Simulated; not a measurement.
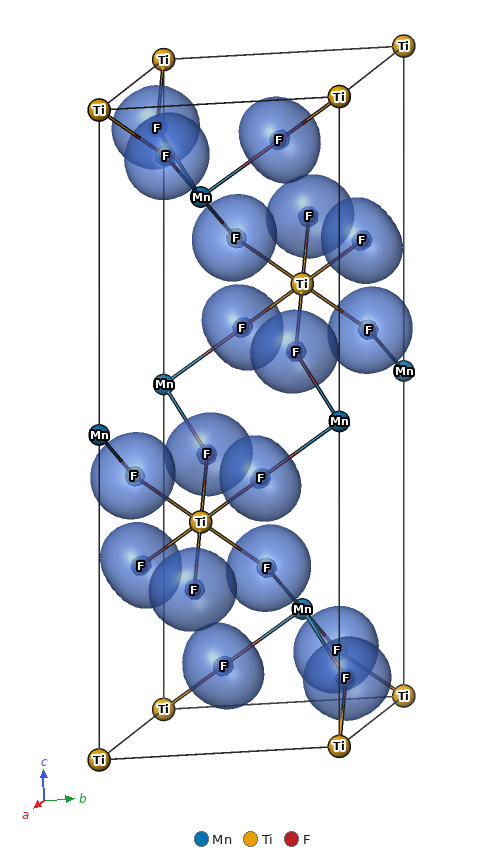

TiMnF6. Isosurface of the electron localisation function at 0.6 (blue), seen slightly off an axis. Core shells are left out. Sticks mark near contacts.

Space group R-3; built by placing these elements on a known structure type; not relaxed (largest force 1.5 eV/Å); computed pressure about −10 GPa in this cell; Hubbard U of 1.04 eV on Mn d and 4.05 eV on Ti d only; site moments Mn: +4.2 μB (×3) in one cell of 24 atoms, with smaller moments on Ti (up to +0.10 μB) (parallel moments, as they must be, since the calculation's own cell holds one magnetic site); spin-polarised.

Theory: DFT, PAW plane waves, r2SCAN+U.

In a PAW calculation such maps are meaningful between the atoms, not at the nuclei.

Q: Identify the bonds, lone pairs and shells in this picture.

A: The ELF exceeds this value in 18 regions wrapped around F (the valence shell of each), counted in one cell of 24 atoms. Any copies at cell faces, edges or corners count once.

Values along the shortest contacts:
Ti–F (1.99 Å): the ELF peaks at about 0.80 in the valence shell of F, 0.6 Å from its nucleus, and is about 0.15 at the midpoint: no localised pair shows between them. Mn–F (2.12 Å): the ELF peaks at about 0.80 in the valence shell of F, 0.6 Å from its nucleus, and drops to about 0.10 between the two atoms: no shared electron pair shows on this line.

The run behind this (8 atoms in its input) took 3.8 min on one thread (processor not recorded). The program was a development build.
